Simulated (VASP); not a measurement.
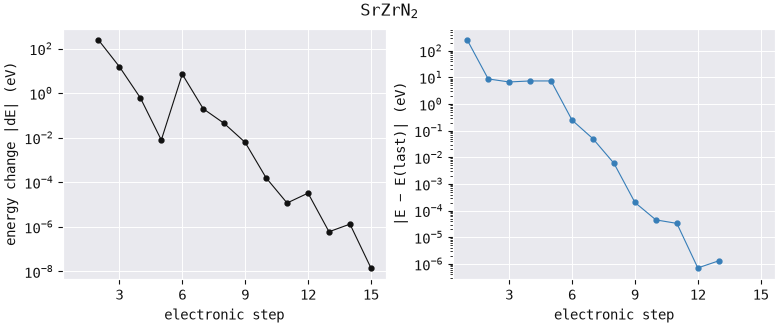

Convergence history. Electronic steps of a calculation: energy change |dE|, distance of the free energy from its last value. SrZrN2 (P-1, 4 atoms in the cell; shear_xy strain +5.6%); DFT, PBE, plane waves, PAW in VASP 6.6.1; cutoff 520 eV, 8×8×8 k-mesh, Fermi–Dirac smearing of 0.02 eV. Energy differences below 3 × 10⁻⁸ eV aren't drawn.

The run converged; it took 15 steps. The energy change falls unevenly and jumps up by a factor of two or more 3 times on the way down, most sharply at step 6 (by about 3 orders of magnitude). The jump at step 6 comes where the charge density, held fixed for the first 5 steps, starts to be updated. The energy change starts near 200 and ends near 10⁻⁸ eV.

The PBE single point behind this (4 atoms in its input) needed 26 min of wall time on one MPI rank of Intel Xeon Platinum 8488C. Launch command: `mpirun -np 1 vasp_std`. The host was shared with other jobs, which can slow a run.
